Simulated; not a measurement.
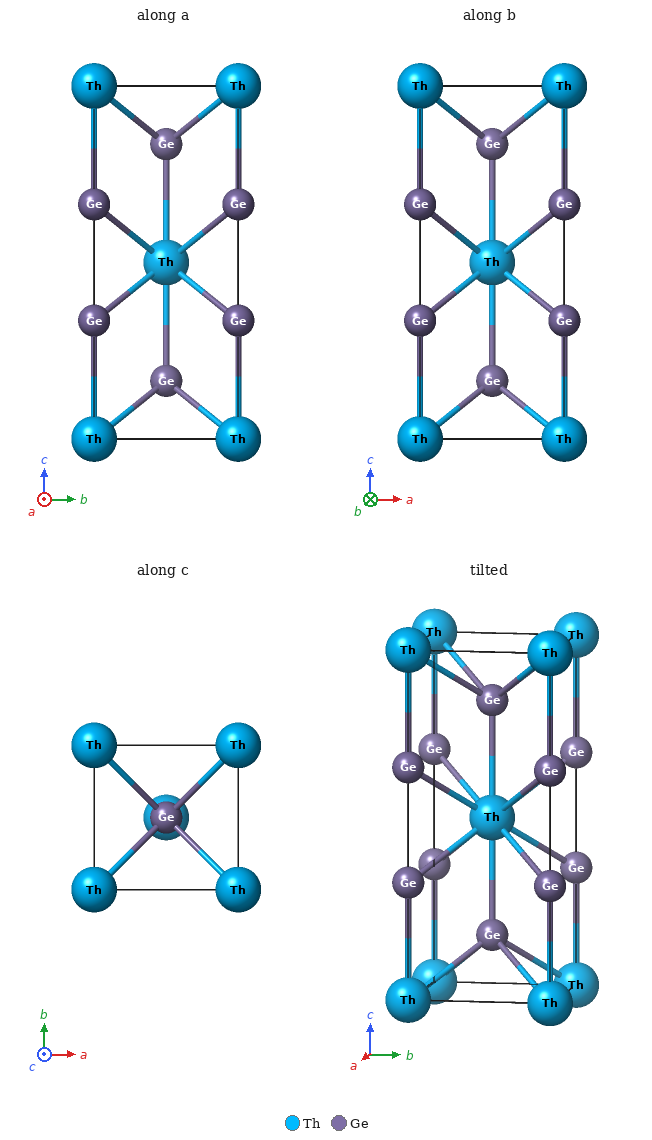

We look at a ball-and-stick model of the crystal along the a axis, along the b axis, along the c axis and slightly off an axis. One conventional unit cell is framed, with atoms on its boundary repeated.

Lattice parameters: a = 4.0540 Å, b = 4.0540 Å, c = 9.9223 Å, α = 90.000°, β = 90.000°, γ = 90.000°.

Q: Transcribe the picture into a CIF with its space group and independent sites, with free fractional coordinates to two decimals.

A:
```cif
data_structure
_symmetry_space_group_name_H-M 'I 4/m m m'
_symmetry_Int_Tables_number 139
_cell_length_a 4.0540
_cell_length_b 4.0540
_cell_length_c 9.9223
_cell_angle_alpha 90.000
_cell_angle_beta 90.000
_cell_angle_gamma 90.000
_cell_volume 163.07
loop_
_atom_site_label
_atom_site_type_symbol
_atom_site_symmetry_multiplicity
_atom_site_Wyckoff_symbol
_atom_site_fract_x
_atom_site_fract_y
_atom_site_fract_z
_atom_site_occupancy
Th1 Th 2 a 0.00 0.00 0.00 1
Ge1 Ge 4 e 0.00 0.00 0.34 1
```

The structure was taken from a structure type filled with these elements by a generator (whether the compound takes this form wasn't checked). Earlier steps of the study may have refined or changed the cell and positions. It went into a calculation with the program.

At this level of theory the cell isn't at rest (stretched, at -11 GPa), so its distances can differ from those at equilibrium, the more so the softer the solid.

Time and hardware: the PBEsol single point behind this (3 atoms in its input) took 1.3 s of wall time on 4 threads (processor not recorded). Command: `dft run input.yaml --threads 4 --pin off --max-ram 4096MiB --backend cpu --events-out ev --progress --plain --runs-dir out`. The program was a development build.
